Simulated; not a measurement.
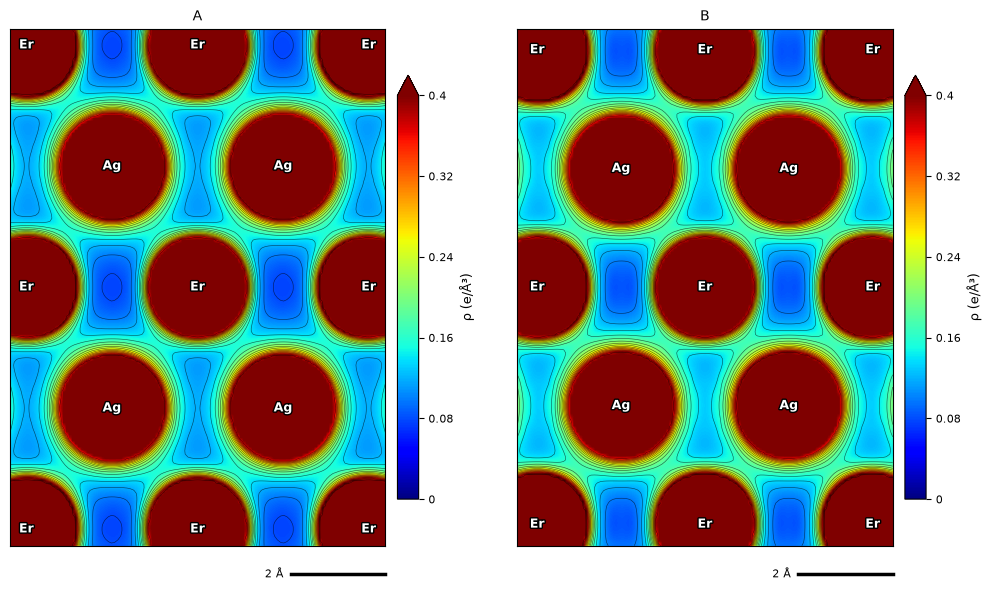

ErAg. The valence pseudo-density of two cells that differ in size, on the (011̄) plane of each (indices in the axes of the calculation cell), at one length scale and on one colour scale; one has 22.5 and the other 23.9 Å³ an atom.

Computed with an electronic-structure code, DFT PBE, scalar-relativistic, plane waves, PAW; 4f electrons in the core of a trivalent norm-conserving potential.

The density is the valence pseudo-density of a pseudopotential calculation; it isn't the true density close to the nuclei.

The larger cell:

```cif
data_structure
_symmetry_space_group_name_H-M 'P 1'
_symmetry_Int_Tables_number 1
_cell_length_a 3.6285
_cell_length_b 3.6285
_cell_length_c 3.6285
_cell_angle_alpha 90.000
_cell_angle_beta 90.000
_cell_angle_gamma 90.000
_cell_volume 47.77
loop_
_atom_site_label
_atom_site_type_symbol
_atom_site_fract_x
_atom_site_fract_y
_atom_site_fract_z
_atom_site_occupancy
Er1 Er 0.50000 0.50000 0.50000 1
Ag1 Ag 0.00000 0.00000 0.00000 1
```

The smaller cell: a = 3.557 Å, b = 3.557 Å, c = 3.557 Å, α = 90.00°, β = 90.00°, γ = 90.00°.

### Which is the denser cell? Describe the effect of the change.

Panel B is the smaller cell, by 6 % in volume. From the larger cell to the smaller, Er–Ag goes from 3.14 to 3.08 Å, and the density at its midpoint from 0.16 to 0.18 e/Å³; the pressure goes from −2.0 to 2.4 GPa.

Cost: of two timed runs behind this (PBE single point; inputs of 2 atoms), the shorter took 11 s of wall time and the longer 12 s, on one thread of Arm Neoverse V2. Launch command: `dft run input.yaml --threads 1 --pin off --max-ram 2816MiB --backend cpu --events-out ev --progress --plain --runs-dir out`. The hosts were shared, and the program was a development build.
